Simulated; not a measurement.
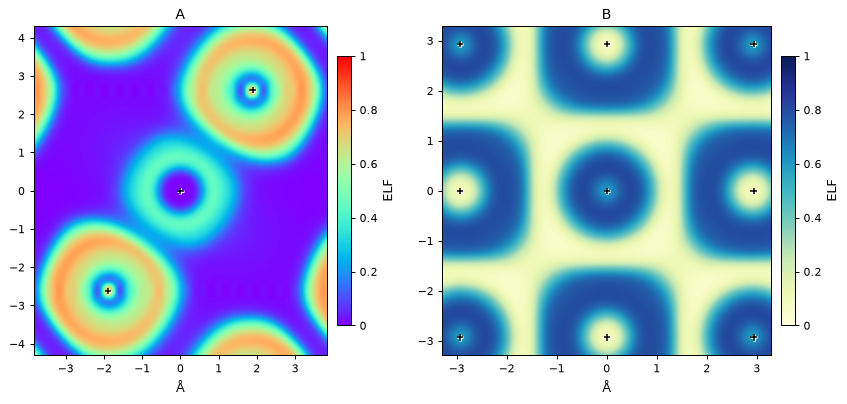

The electron localisation function of 2 systems, each on a plane through atoms (crosses mark nuclei in the plane).

These are results of an electronic-structure code, DFT PBE, scalar-relativistic, plane waves, PAW, not measurements.

System 1: YbSe, the (010) plane of the conventional cell. Space group Fm-3m; started from the rocksalt prototype; computed without spin polarisation; no Hubbard U on the f states and no spin–orbit coupling.

```
CELL_PARAMETERS angstrom
5.86700 0.00000 0.00000
0.00000 5.86700 0.00000
0.00000 0.00000 5.86700
ATOMIC_POSITIONS crystal
Yb 0.50000 0.00000 0.00000
Yb 0.00000 0.50000 0.00000
Yb 0.00000 0.00000 0.50000
Yb 0.50000 0.50000 0.50000
Se 0.00000 0.00000 0.00000
Se 0.50000 0.50000 0.00000
Se 0.50000 0.00000 0.50000
Se 0.00000 0.50000 0.50000
```

System 2: PbI$_{2}$, the (110) plane of the conventional cell. Space group P-3m1; started from the CdI2 prototype.

```
Pb I
1.0
     4.55693    0.00000    0.00000
    -2.27846    3.94642    0.00000
     0.00000    0.00000    6.97110
Pb I
1 2
Direct
  0.00000 0.00000 0.00000
  0.33333 0.66667 0.27062
  0.66667 0.33333 0.72938
```

Question: Match each panel to its system.

Answer: Panel A is system 2, PbI$_{2}$: the plane holds Pb and I. Pb–I (3.24 Å): the ELF is about 0.35 at the midpoint and 0.25 at its lowest between the atoms. Panel B is system 1, YbSe: the plane holds Yb and Se. Yb–Se (2.93 Å): the ELF is about 0.25 at the midpoint and 0.10 at its lowest between the atoms: no localised pair shows between them.

Of two timed runs behind this (PBE single point; inputs of 2 to 3 atoms), the shorter took 8.6 s of wall time and the longer 15 s, on 4 threads of AMD EPYC 7571 or Arm Neoverse V1. Launch command: `dft run input.yaml --threads 4 --pin off --max-ram 9216MiB --backend cpu --events-out ev --progress --plain --runs-dir out`. The hosts were shared, and the program was a development build.
